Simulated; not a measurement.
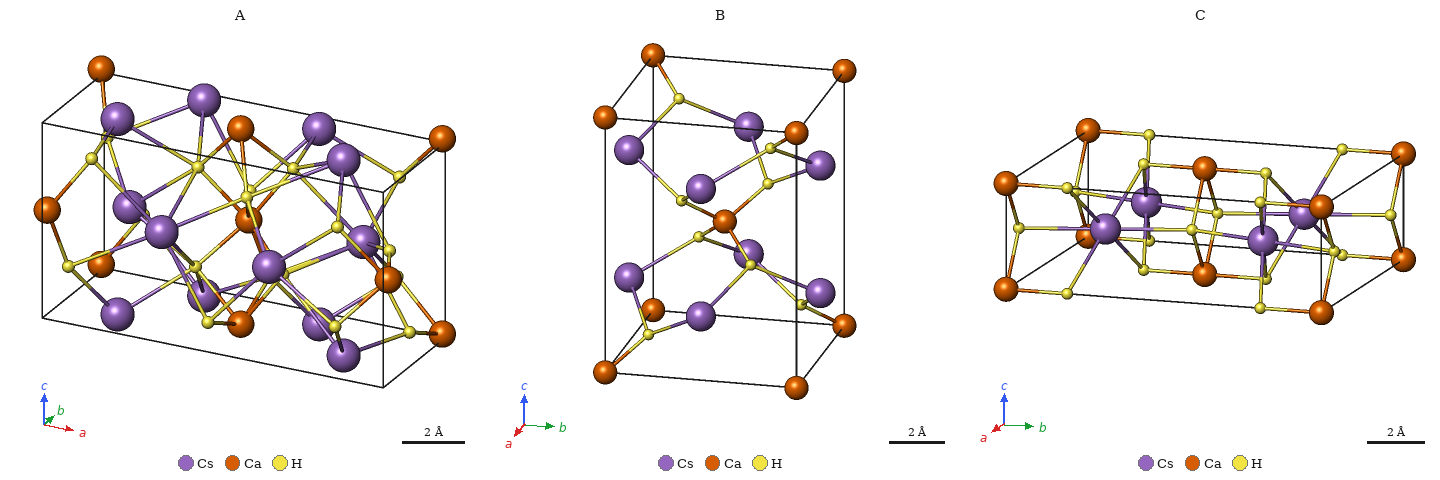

Three structures of Cs$_{2}$CaH$_{4}$, each relaxed to rest (conventional cells in solid outline, small ones repeated, each panel with its own scale). Method: DFT, PBEsol, plane waves, PAW, without spin polarisation.

Name the structure in each panel.

A: 28 atoms a cell on a base-centred monoclinic lattice, Cc; B: 14 atoms a cell on a body-centred tetragonal lattice, I-42m; C: 14 atoms a cell on a base-centred orthorhombic lattice, Cmmm.

Which of these is lowest in energy, and how far above it do the others lie?

A, then C (+20 meV/atom) and B (+131 meV/atom), energies at zero smearing.

Collect the results in a table.

| panel | structure | E − E(lowest) (meV/atom) | volume (Å³/atom) | gap (eV) |
| --- | --- | --- | --- | --- |
| A | Cc | 0 | 21.5 | 2.78 |
| C | Cmmm | 20 | 28.7 | 2.14 |
| B | I-42m | 131 | 36.4 | 3.35 |

Some of these may be structure types tried for this composition rather than known phases, and the most stable form need not be among them. Gaps are taken on the k-mesh or band path of each run.

Time and hardware: 3 timed runs behind this (PBEsol relaxation; inputs of 7 to 14 atoms) took 30 s to 5.8 min of wall time each, on 2 threads of AMD EPYC 7R13 (Zen 3), plus one NVIDIA H100 GPU for one of the runs. The hosts were shared with other jobs. The program was a development build.
